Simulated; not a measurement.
**Geometry relaxation, with input and output: SrWO₄ (part 2 of 2)**

SrWO₄ (6 atoms in the cell); DFT, r2SCAN+rVV10, plane waves, PAW, no spin polarisation; cutoff 500 eV, 6×6×6 k-mesh, Fermi–Dirac smearing of 0.03 eV. The structure was built on a prototype by a generator; it need not be a known phase. The geometry comes from this level: PBEsol.

Geometry of the input (Å; fractional positions):
```
-3.3672  3.3672  4.8032
3.3672  -3.3672  4.8032
3.3672  3.3672  -4.8032
Sr 0.0000  0.0000  0.0000
W  0.7500  0.2500  0.5000
O  -0.1429  0.5726  0.7157
O  0.8569  0.1414  0.2843
O  0.8586  1.1429  0.7155
O  0.4274  0.1431  0.2845
```

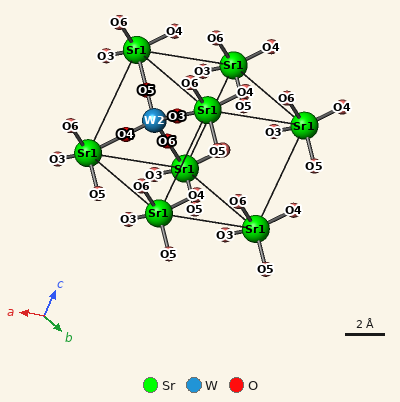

*The geometry at step 4 of the log (ball-and-stick view of the cell of the calculation, seen at an oblique angle; neighbours outside the cell are drawn fainter; atoms are numbered from 1 in the order of the input).*

```
basis re-selected at this cell: Δ(F+E_penalty+E_count) = -3.570e-4 eV, ΔP = -0.001 GPa vs the last step (what re-selecting the basis moved, of the pressure what is left beyond the Pulay correction that the steps carried, after the strain that the cell walked since its last selection, with what the two solves' SCF thresholds leave and, on support functions, any second-order correction that the steps lacked; it is no measure of the basis error at this ecutwfc). This SCF's stress stands 1.03e-2 GPa from its target on what of the cell is left free (relax.cell.stress_tol is 5.00e-2 GPa) and its largest allowed force component is 6.96e-4 eV/Å (relax.f_tol is 1.00e-2 eV/Å): within both
WARN: The output density's exchange-correlation potential varies sharply where the density is thin. Do not read a vacuum level from v_tot or v_xc, or from such a field of the output density. On a cell that repeats whose density bears no net charge and no dipole along the vacuum's axis use v_es (v_loc + v_h of the components); under efield.dipole_correction with no amplitude use v_es + v_field, which holds any external_charges[].barrier, or the levels of the report's work_function block, which leave it out; under a non-zero efield.amplitude the vacuum is tilted and has no level; on a cell that repeats and bears such a dipole with no correction it is tilted too, and efield.dipole_correction with no amplitude gives each side of its ramp a level where efield: is served; in a cell that repeats whose density bears a net charge (total_charge, or a fill off its count) it is curved and has none; of a slab under crystal.periodic whose density bears no net charge use v_es, which has a level on each side, short of where the two are joined; of another it falls or rises all the way out and has none; of a slab beside external_charges read slab_vacuum_level instead, which it has where they leave it neutral. The grid or the basis barely resolves most such structure, and the values can differ between equally converged runs; as a rule a tighter scf.convergence.dr2_threshold does not remove it. Where the density itself ripples (under the LDA too) a higher basis.ecutwfc lessens it. The files hold the spikes' plane waves up to the density's cutoff. Files: v_tot_of_output_density and the like, and their columns of v_z.tsv (output.write_potential); v_xc_of_output_density and the like, and their columns of v_comp_z.tsv (output.write_potential_components). Measured: with its Gaussian average of σ = 0.25 Å subtracted twice, the exchange-correlation potential is over 0.1 eV at 32960 of the grid points where the equally averaged density (valence and model cores) is under 1e-3 e/Å³, and 8.13 eV at the most among them, at an averaged density of 1.1e-4 e/Å³. The input density's (outcome.potential() and, of a run that writes arrays, v_tot and v_xc) is over 0.1 eV, so measured, at 32976 points of its own thin density, 8.13 eV at the most. See output.write_potential in the manual, Limitations
SCF converged after 5 iterations
Free energy (F): -16226.470952 eV
Harris-Foulkes:  -16226.470952 eV  (|F-HF|=3.09e-11)
Internal energy: -16226.470952 eV  (E = F + TS)
E sigma→0 (E₀):  -16226.470952 eV
Fermi energy:    0.837601 eV
--- Per-component energies (eV) ---
  E_band       = -790.759061
  E_kinetic    = 1395.927552
  E_local      = -6707.580859  (includes V_loc(G=0)·N_el)
  E_nonlocal   = 391.269707
  E_hartree    = 2627.823861
  E_xc         = -697.385017
  E_vxc        = -857.504287  (∫ρ·V_xc dr)
  E_paw        = -11947.828379  (= ΣΔE_a)
  E_vpaw       = -321.011313  (= ΣTr[D̂ρ^β])
  E_aug_tail   = 0.003001  (compensation charges beyond the density's cutoff)
  E_vtau       = 52.489425  (kinetic-family band-sum trace: ∫τ·v_τ [+ j·A + Jᵃ·Aᵃ] dr)
  E_ewald      = -1287.839069
  E_core_change = -0.861749  (= ΣΔE_core)
  E_smearing   = -0.000000  (= −TS)
  E_closure    = -0.000000  (closes the sum)
  Σ components = -16226.470952   (vs F -16226.470952, Δ=0.00e0)
--- Forces (eV/Å), atoms counted from 1 ---
  atom   1  Sr    -0.00000000     0.00000000     0.00000000
  atom   2  W      0.00000000    -0.00000000     0.00000000
  atom   3  O     -0.00062935    -0.00001858    -0.00069601
  atom   4  O      0.00062935     0.00001858    -0.00069601
  atom   5  O      0.00001858    -0.00062935     0.00069601
  atom   6  O     -0.00001858     0.00062935     0.00069601
  max |Σ_I F_I| component: 6.51e-18 eV/Å
--- Stress (GPa, compression-positive) ---
        0.010270       0.000000       0.000000
       -0.000000       0.010270       0.000000
        0.000000       0.000000       0.006877
  P = ⅓ Tr σ = 0.0091 GPa (0.091 kbar)
--- Band table (eV; the first three rows and the last of 36) ---
  k-point 0: bands = ["-76.4072", "-40.2333", "-40.2333", "-40.2333", "-34.5321", "-18.8555", "-18.5633", "-18.5631", "-18.5631", "-15.6945", "-15.6945", "-15.6936", "-4.9803", "-4.9803", "-4.9797", "-4.6195", "-4.6190", "-4.2949", "-2.5048", "-2.5048", "-2.5047", "-1.9269", "-1.9266", "-1.9266", "3.4660", "3.8264", "3.8267", "5.4053", "5.4066", "5.4066"]
  k-point 1: bands = ["-76.4072", "-40.2333", "-40.2333", "-40.2333", "-34.5321", "-18.9362", "-18.5628", "-18.5624", "-18.4655", "-15.7140", "-15.6960", "-15.6951", "-5.0185", "-4.9540", "-4.9534", "-4.6114", "-4.5970", "-4.2286", "-2.5667", "-2.5359", "-2.5354", "-1.9856", "-1.9470", "-1.9467", "3.6823", "3.8905", "3.9538", "5.4337", "5.5446", "5.5461"]
  k-point 2: bands = ["-76.4072", "-40.2333", "-40.2333", "-40.2333", "-34.5320", "-19.0374", "-18.5618", "-18.5612", "-18.3296", "-15.7540", "-15.6990", "-15.6980", "-5.0805", "-4.8987", "-4.8981", "-4.6019", "-4.5502", "-4.0940", "-2.7005", "-2.6062", "-2.6056", "-2.1031", "-1.9804", "-1.9803", "3.8859", "4.2273", "4.4573", "5.5239", "5.8543", "5.8559"]
  k-point 35: bands = ["-76.4072", "-40.2333", "-40.2333", "-40.2333", "-34.5319", "-19.0762", "-18.5608", "-18.5608", "-18.2729", "-15.7738", "-15.7005", "-15.7005", "-5.1067", "-4.8693", "-4.8693", "-4.5990", "-4.5253", "-4.0212", "-2.7749", "-2.6457", "-2.6457", "-2.1615", "-1.9936", "-1.9936", "3.9230", "4.3770", "5.4923", "5.5128", "5.5977", "6.0229"]
--- Relaxed structure (5 steps of the walk, 5 accepted, 1 SCFs on fresh bases) ---
  F+E_penalty+E_count = -16226.47095161 eV   max|allowed force component| = 6.960e-4 eV/Å   (the final SCF, on the basis selected at the relaxed cell)
  cell:  # Å, volume = 219.5780 Å³
    - [-3.3851492003203103, 3.3851492003203103, 4.7904164285823825]
    - [3.3851492003203103, -3.3851492003203103, 4.7904164285823825]
    - [3.3851492003203103, 3.3851492003203103, -4.7904164285823825]
  atoms:
    - { symbol: Sr, position: [1.504840172563994e-20, 3.2321815273622423e-20, 1.727341354798374e-20] }
    - { symbol: W, position: [0.75, 0.25000000000000006, 0.5] }
    - { symbol: O, position: [-0.1429610798813869, 0.5711116737164779, 0.7141511357040166] }
    - { symbol: O, position: [0.8569605380124614, 0.1428877844145965, 0.28584886429598355] }
    - { symbol: O, position: [0.857112215585403, 1.1429610798813865, 0.714072753597865] }
    - { symbol: O, position: [0.4288883262835221, 0.1430394619875386, 0.2859272464021351] }
```

File rho_z.tsv:
```
# z_ang	rho[e/angstrom^3]
# format = dft-planar-average/11
# lattice	-3.385149200	3.385149200	4.790416429
# lattice	3.385149200	-3.385149200	4.790416429
# lattice	3.385149200	3.385149200	-4.790416429
# sites	6
# site	38	0.000000000	0.000000000	0.000000000
# site	74	0.000000000	3.385149200	2.395208214
# site	8	4.834750957	0.000265335	-1.370061694
# site	8	-1.449601756	3.384883865	3.420354734
# site	8	3.384883865	1.449601756	6.160478123
# site	8	0.000265335	1.935547444	1.370061694
0.000000	1.450473e-1
0.112875	1.450741e-1
0.225750	1.448583e-1
0.338624	1.436930e-1
0.451499	1.409143e-1
0.564374	1.364375e-1
0.677249	1.311123e-1
0.790123	1.266394e-1
0.902998	1.252050e-1
1.015873	1.292385e-1
1.128748	1.411103e-1
1.241622	1.622219e-1
1.354497	1.918220e-1
1.467372	2.266647e-1
1.580247	2.618945e-1
1.693121	2.924799e-1
1.805996	3.144675e-1
1.918871	3.257144e-1
2.031746	3.259908e-1
2.144620	3.167106e-1
2.257495	3.006957e-1
2.370370	2.818888e-1
2.483245	2.645949e-1
2.596119	2.522385e-1
2.708994	2.461667e-1
2.821869	2.452166e-1
2.934744	2.465940e-1
3.047618	2.477328e-1
3.160493	2.477040e-1
3.273368	2.470657e-1
3.386243	2.467250e-1
3.499118	2.470657e-1
3.611992	2.477040e-1
3.724867	2.477328e-1
3.837742	2.465940e-1
3.950617	2.452166e-1
4.063491	2.461667e-1
4.176366	2.522385e-1
4.289241	2.645949e-1
4.402116	2.818888e-1
4.514990	3.006957e-1
4.627865	3.167106e-1
4.740740	3.259908e-1
4.853615	3.257144e-1
4.966489	3.144675e-1
5.079364	2.924799e-1
5.192239	2.618945e-1
5.305114	2.266647e-1
5.417988	1.918220e-1
5.530863	1.622219e-1
5.643738	1.411103e-1
5.756613	1.292385e-1
5.869487	1.252050e-1
5.982362	1.266394e-1
6.095237	1.311123e-1
6.208112	1.364375e-1
6.320986	1.409143e-1
6.433861	1.436930e-1
6.546736	1.448583e-1
6.659611	1.450741e-1
```

File v_z.tsv:
```
# z_ang	v_es[eV]	v_tot_of_output_density[eV]	v_es_of_output_density[eV]
# format = dft-planar-average/11
# xc	r2scan
# density_cutoff_ev	2500
# datasets	Sr=:simpson_from_first_knot:soft:shift=0	W=:simpson_from_first_knot:soft:shift=0	O=:simpson_from_first_knot:soft:shift=0
# lattice	-3.385149200	3.385149200	4.790416429
# lattice	3.385149200	-3.385149200	4.790416429
# lattice	3.385149200	3.385149200	-4.790416429
# sites	6
# site	38	0.000000000	0.000000000	0.000000000
# site	74	0.000000000	3.385149200	2.395208214
# site	8	4.834750957	0.000265335	-1.370061694
# site	8	-1.449601756	3.384883865	3.420354734
# site	8	3.384883865	1.449601756	6.160478123
# site	8	0.000265335	1.935547444	1.370061694
0.000000	-4.997849e-1	-5.332318e0	-4.997846e-1
0.112875	-4.185729e-1	-5.256015e0	-4.185725e-1
0.225750	-1.826806e-1	-5.044861e0	-1.826803e-1
0.338624	1.881690e-1	-4.724165e0	1.881693e-1
0.451499	6.599255e-1	-4.310284e0	6.599257e-1
0.564374	1.190144e0	-3.833753e0	1.190144e0
0.677249	1.728384e0	-3.354573e0	1.728384e0
0.790123	2.236665e0	-2.917826e0	2.236665e0
0.902998	2.639025e0	-2.597782e0	2.639025e0
1.015873	2.827223e0	-2.505950e0	2.827223e0
1.128748	2.792716e0	-2.650144e0	2.792716e0
1.241622	2.616574e0	-2.937944e0	2.616574e0
1.354497	2.377385e0	-3.284993e0	2.377384e0
1.467372	2.113752e0	-3.649379e0	2.113751e0
1.580247	1.847209e0	-3.998151e0	1.847208e0
1.693121	1.600802e0	-4.310547e0	1.600802e0
1.805996	1.397004e0	-4.581189e0	1.397003e0
1.918871	1.247662e0	-4.789991e0	1.247662e0
2.031746	1.150675e0	-4.914930e0	1.150674e0
2.144620	1.097234e0	-4.975018e0	1.097233e0
2.257495	1.078798e0	-5.002627e0	1.078798e0
2.370370	1.084493e0	-4.993817e0	1.084493e0
2.483245	1.108028e0	-4.929059e0	1.108028e0
2.596119	1.154660e0	-4.814762e0	1.154660e0
2.708994	1.227419e0	-4.672654e0	1.227420e0
2.821869	1.291898e0	-4.538166e0	1.291898e0
2.934744	1.282064e0	-4.471776e0	1.282065e0
3.047618	1.176839e0	-4.506599e0	1.176840e0
3.160493	1.053313e0	-4.583576e0	1.053314e0
3.273368	9.796272e-1	-4.637648e0	9.796282e-1
3.386243	9.550823e-1	-4.658149e0	9.550834e-1
3.499118	9.796272e-1	-4.637648e0	9.796282e-1
3.611992	1.053313e0	-4.583576e0	1.053314e0
3.724867	1.176839e0	-4.506599e0	1.176840e0
3.837742	1.282064e0	-4.471776e0	1.282065e0
3.950617	1.291898e0	-4.538166e0	1.291898e0
4.063491	1.227419e0	-4.672654e0	1.227420e0
4.176366	1.154660e0	-4.814762e0	1.154660e0
4.289241	1.108028e0	-4.929059e0	1.108028e0
4.402116	1.084493e0	-4.993817e0	1.084493e0
4.514990	1.078798e0	-5.002627e0	1.078798e0
4.627865	1.097234e0	-4.975018e0	1.097233e0
4.740740	1.150675e0	-4.914930e0	1.150674e0
4.853615	1.247662e0	-4.789991e0	1.247662e0
4.966489	1.397004e0	-4.581189e0	1.397003e0
5.079364	1.600802e0	-4.310547e0	1.600802e0
5.192239	1.847209e0	-3.998151e0	1.847208e0
5.305114	2.113752e0	-3.649379e0	2.113751e0
5.417988	2.377385e0	-3.284993e0	2.377384e0
5.530863	2.616574e0	-2.937944e0	2.616574e0
5.643738	2.792716e0	-2.650144e0	2.792716e0
5.756613	2.827223e0	-2.505950e0	2.827223e0
5.869487	2.639025e0	-2.597782e0	2.639025e0
5.982362	2.236665e0	-2.917826e0	2.236665e0
6.095237	1.728384e0	-3.354573e0	1.728384e0
6.208112	1.190144e0	-3.833753e0	1.190144e0
6.320986	6.599255e-1	-4.310284e0	6.599257e-1
6.433861	1.881690e-1	-4.724165e0	1.881693e-1
6.546736	-1.826806e-1	-5.044861e0	-1.826803e-1
6.659611	-4.185729e-1	-5.256015e0	-4.185725e-1
```

Trajectory as extended XYZ (Å, eV, eV/Å), 6 frames, from step=1 to step=6:
```
6
Lattice="-3.3672 3.3672 4.8032 3.3672 -3.3672 4.8032 3.3672 3.3672 -4.8032" Properties=species:S:1:pos:R:3:forces:R:3 step=1 energy=-16226.46633 pressure_GPa=-0.06
Sr    0.0000    0.0000    0.0000    0.0000   0.0000   0.0000
W     0.0000    3.3672    2.4016    0.0000   0.0000   0.0000
O     4.8193    0.0008   -1.3737   -0.2345  -0.0001  -0.1667
O    -1.4521    3.3664    3.4294    0.2345   0.0001  -0.1667
O     3.3664    1.4521    6.1769    0.0001  -0.2345   0.1667
O     0.0008    1.9151    1.3737   -0.0001   0.2345   0.1667
6
Lattice="-3.3808 3.3808 4.8176 3.3808 -3.3808 4.8176 3.3808 3.3808 -4.8176" Properties=species:S:1:pos:R:3:forces:R:3 step=2 energy=-16226.46998 pressure_GPa=-0.01
Sr    0.0000    0.0000    0.0000    0.0000   0.0000   0.0000
W     0.0000    3.3808    2.4088    0.0000   0.0000   0.0000
O     4.8295    0.0008   -1.3836    0.0582   0.0000   0.0423
O    -1.4487    3.3800    3.4339   -0.0582   0.0000   0.0423
O     3.3800    1.4487    6.2012    0.0000   0.0582  -0.0423
O     0.0008    1.9321    1.3836    0.0000  -0.0582  -0.0423
6
Lattice="-3.3786 3.3786 4.8109 3.3786 -3.3786 4.8109 3.3786 3.3786 -4.8109" Properties=species:S:1:pos:R:3:forces:R:3 step=3 energy=-16226.47048 pressure_GPa=-0.01
Sr    0.0000    0.0000    0.0000    0.0000   0.0000   0.0000
W     0.0000    3.3786    2.4055    0.0000   0.0000   0.0000
O     4.8280    0.0007   -1.3799   -0.0007  -0.0001   0.0003
O    -1.4494    3.3779    3.4310    0.0007   0.0001   0.0003
O     3.3779    1.4494    6.1908    0.0001  -0.0007  -0.0003
O     0.0007    1.9292    1.3799   -0.0001   0.0007  -0.0003
6
Lattice="-3.3795 3.3795 4.8076 3.3795 -3.3795 4.8076 3.3795 3.3795 -4.8076" Properties=species:S:1:pos:R:3:forces:R:3 step=4 energy=-16226.47052 pressure_GPa=-0.00
Sr    0.0000    0.0000    0.0000    0.0000   0.0000   0.0000
W     0.0000    3.3795    2.4038    0.0000   0.0000   0.0000
O     4.8289    0.0006   -1.3783   -0.0018   0.0000  -0.0007
O    -1.4494    3.3788    3.4293    0.0018   0.0000  -0.0007
O     3.3788    1.4494    6.1859    0.0000  -0.0018   0.0007
O     0.0006    1.9301    1.3783    0.0000   0.0018   0.0007
6
Lattice="-3.3851 3.3851 4.7904 3.3851 -3.3851 4.7904 3.3851 3.3851 -4.7904" Properties=species:S:1:pos:R:3:forces:R:3 step=5 energy=-16226.47060 pressure_GPa=0.01
Sr    0.0000    0.0000    0.0000    0.0000   0.0000   0.0000
W     0.0000    3.3851    2.3952    0.0000   0.0000   0.0000
O     4.8348    0.0003   -1.3701   -0.0006   0.0000  -0.0006
O    -1.4496    3.3849    3.4204    0.0006   0.0000  -0.0006
O     3.3849    1.4496    6.1605    0.0000  -0.0006   0.0006
O     0.0003    1.9355    1.3701    0.0000   0.0006   0.0006
6
Lattice="-3.3851 3.3851 4.7904 3.3851 -3.3851 4.7904 3.3851 3.3851 -4.7904" Properties=species:S:1:pos:R:3:forces:R:3 step=6 energy=-16226.47095 pressure_GPa=0.01
Sr    0.0000    0.0000    0.0000    0.0000   0.0000   0.0000
W     0.0000    3.3851    2.3952    0.0000   0.0000   0.0000
O     4.8348    0.0003   -1.3701   -0.0006   0.0000  -0.0007
O    -1.4496    3.3849    3.4204    0.0006   0.0000  -0.0007
O     3.3849    1.4496    6.1605    0.0000  -0.0006   0.0007
O     0.0003    1.9355    1.3701    0.0000   0.0006   0.0007
```

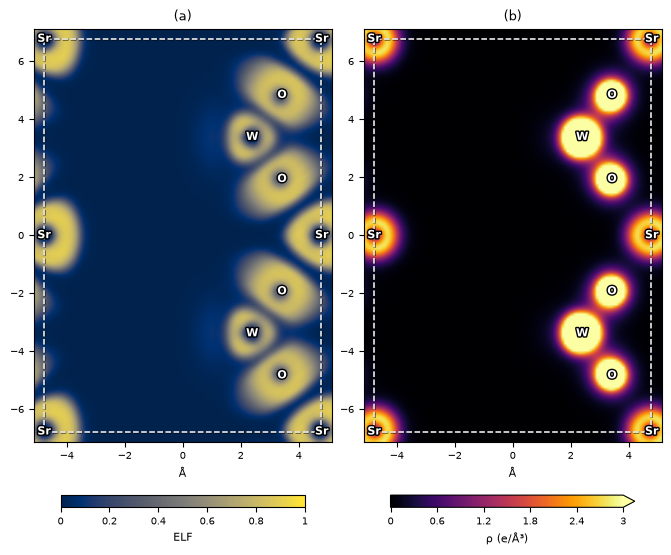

*(a) electron localisation function; (b) valence charge density (pseudo) on the (011) plane of the conventional cell.*

Atoms in the plane: Sr, W and O. W–O (1.78 Å): ρ at the midpoint is about 1.6 e/Å³; the ELF peaks at about 0.75 in the valence shell of O, 0.5 Å from its nucleus, and drops to about 0.30 between the two atoms. Sr–O (2.37 Å): ρ at the midpoint is about 0.32 e/Å³; the ELF peaks at about 0.85 in the valence shell of O, 0.7 Å from its nucleus, and drops to about 0.10 between the two atoms, as expected for two separate closed shells. The density dies away to nearly zero in the voids. The strong features right at Sr and W lie inside the PAW spheres (semicore, d or f shells) and say nothing about bonding. Core electrons are frozen (PAW), so the fields are smoothed inside the atomic spheres.

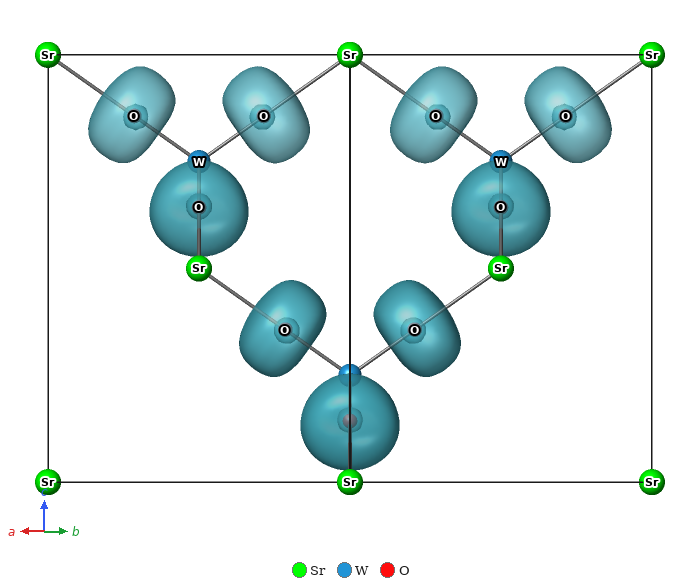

*Isosurface of the electron localisation function at 0.6 (cyan), seen along [110]. Core shells and regions of very low density are left out. Sticks mark near contacts. The outline is the cell set on symmetry axes.*

Values along the shortest contacts: W–O (1.78 Å): the ELF peaks at about 0.75 in the valence shell of O, 0.5 Å from its nucleus, and drops to about 0.30 between the two atoms. Sr–O (2.37 Å): the ELF peaks at about 0.85 in the valence shell of O, 0.7 Å from its nucleus, and drops to about 0.10 between the two atoms, as expected for ionic bonding with no shared pair.

The r2SCAN+rVV10 relaxation behind this (6 atoms in its input) took 3.1 min (wall time) on 2 threads of Arm Neoverse V2, with a peak memory of 1.4 GiB. Command: `dft run input.yaml --threads 2 --pin off --max-ram 2211MiB --backend cpu --events-out ev --progress --plain --runs-dir out`. The host was shared with other jobs. The program was a development build.
